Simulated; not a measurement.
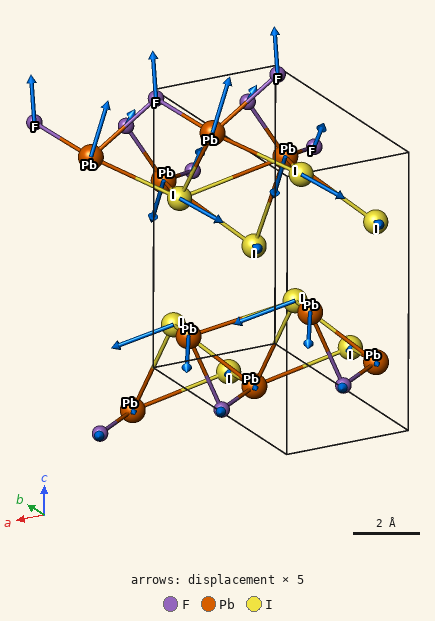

This is a relaxation of solid PbIF (built on the PbFCl type type). The starting structure is drawn; blue arrows show the displacements (the part carried along by the change of the cell is left out), magnified 5 times.

The picture is a ball-and-stick view of the cell of the calculation, repeated 2 × 1 × 1 with one cell outlined, seen from a free direction.

Case: shaken.

Level of theory: DFT, PBEsol, plane waves, PAW.

Input file:
```yaml
crystal:
  lattice:
    - [4.2265902841, -0.0010937656, -0.0048661501]
    - [-0.0021875312, 8.3402511536, 0.0263719119]
    - [-0.0106357346, 0.0288199758, 9.0300114646]
  atoms:
    - { symbol: F, position: [0.4930412875, 0.2597425817, -0.0182167421] }
    - { symbol: F, position: [-0.0009214522, -0.0152038337, -0.0274409924] }
    - { symbol: Pb, position: [0.5289898316, -0.0110341745, 0.8062508317] }
    - { symbol: Pb, position: [-0.0043808775, 0.2464278495, 0.1682671486] }
    - { symbol: I, position: [0.4573824916, 0.0190701445, 0.3315333466] }
    - { symbol: I, position: [0.0149731152, 0.2334648743, 0.6783030477] }
    - { symbol: F, position: [0.5130734509, 0.7409785489, -0.0056964437] }
    - { symbol: F, position: [0.0011286838, 0.4860595273, 0.0101212121] }
    - { symbol: Pb, position: [0.4391708793, 0.5254178006, 0.8588104814] }
    - { symbol: Pb, position: [0.0096234003, 0.7276439697, 0.1985212338] }
    - { symbol: I, position: [0.3981181984, 0.4871710489, 0.3488941319] }
    - { symbol: I, position: [0.0441373365, 0.7658360883, 0.6856435708] }
kpoints:
  mp_grid: { grid: [4, 2, 2] }
hamiltonian:
  xc: pbesol
scf:
  occupations: { method: fermi_dirac, width: 0.05 }
relax:
  f_tol: 0.01
  cell: {}
  max_steps: 120
```

What happened in the run?

The energy falls by 136 meV per atom in 5 accepted moves (6 points after the start). Largest force component: 1.6 eV/Å at the start, 0.0015 eV/Å at the end. Pressure: 1.63 GPa at the start and −0.02 GPa at the end. At 1 point the geometry stayed and the basis and grid were re-selected for the new cell (energy shift of 0.4 meV per atom at most each time). The largest move relative to the cell is that of I11, 0.41 Å in a general direction near +a. Largest moves by element: I 0.41 Å, Pb 0.36 Å, F 0.29 Å. Cell: a 4.227 → 4.177 Å (−1.2 %), b 8.340 → 8.348 Å (+0.1 %), c 9.030 → 9.001 Å (−0.3 %), α 89.6° → 90.0°, β 90.1° → 90.0°. Volume −1.4 %. Some distances before and after: I6–Pb9 3.819 → 3.336 Å, Pb10–I11 2.919 → 3.335 Å, F2–Pb10 2.951 → 2.543 Å, Pb3–I12 2.977 → 3.336 Å. Among the angles between lasting bonds that change: I6–Pb9–F7 156.7° → 141.2°, I6–Pb3–I12 137.9° → 124.5°, I5–Pb10–I11 90.8° → 77.5°. The space group (tolerance 0.01 Å) goes from P1 (No. 1) to P4/nmm (No. 129). The run took 96 s on 1 × NVIDIA H100 80GB HBM3 with 2 threads of AMD EPYC 7R13 Processor (Zen 3), on a shared host, peak memory 1.3 GiB.
